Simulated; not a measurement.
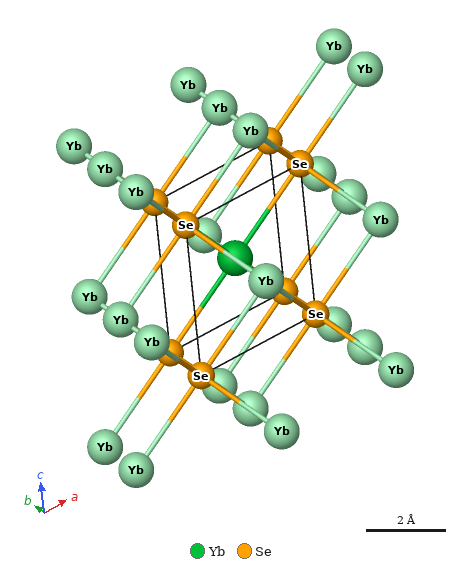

We look at a ball-and-stick model of the crystal slightly off an axis. Thin lines show the simulation cell, with boundary atoms drawn in all their periodic places. Neighbours across the faces are drawn wherever a bond reaches them, in fainter colours.

Here is the input:
```yaml
crystal:
  lattice:
    - [0.0, 2.9283077763, 2.9283077763]
    - [2.9283077763, 0.0, 2.9283077763]
    - [2.9283077763, 2.9283077763, 0.0]
  atoms:
    - { symbol: Yb, position: [0.5, 0.5, 0.5] }
    - { symbol: Se, position: [0.0, 0.0, 0.0] }
basis:
  ecutwfc: 500
  ecutrho_ratio: 4
kpoints:
  mp_grid: { grid: [10, 10, 10] }
hamiltonian:
  xc: r2scan
scf:
  occupations: { method: gaussian, width: 0.05 }
output:
  forces: true
  stress: true
  eigenvalues: true
  populations: true
  hubbard: { sites: [{ species: Yb, l: f }] }
  write_density: true
  write_potential: true
  elf: true
  volumetric_format: npy
```
Run as:
```sh
dft run input.yaml --threads 2 --pin off --max-ram 2662MiB --backend cpu --events-out ev --progress --plain --runs-dir out
```

Computational set-up: unnamed code, DFT r2SCAN, scalar-relativistic, plane waves, PAW, a basis cut at 500 eV, Brillouin-zone sampling on a 10×10×10 mesh, Gaussian smearing of 0.05 eV, no spin polarisation (a spin-restricted run, not always the ground state).

Question: How large a gap does the method give, if there is one?

Answer: No gap: in this calculation bands cross the Fermi level.

Question: Would the cell expand or shrink if it could?

Answer: The computed pressure is -0.9 GPa (stretched: it would shrink).

It goes back to a structure type known for this compound. Earlier steps of the study may have refined or changed the cell and positions. The program was used for an electronic-structure calculation on it.

The r2SCAN single point behind this (2 atoms in its input) took 7 s of wall time on 2 threads of Arm Neoverse V2, with a peak memory of 0.54 GiB. The host was shared, so the time is rough. The program was a development build.
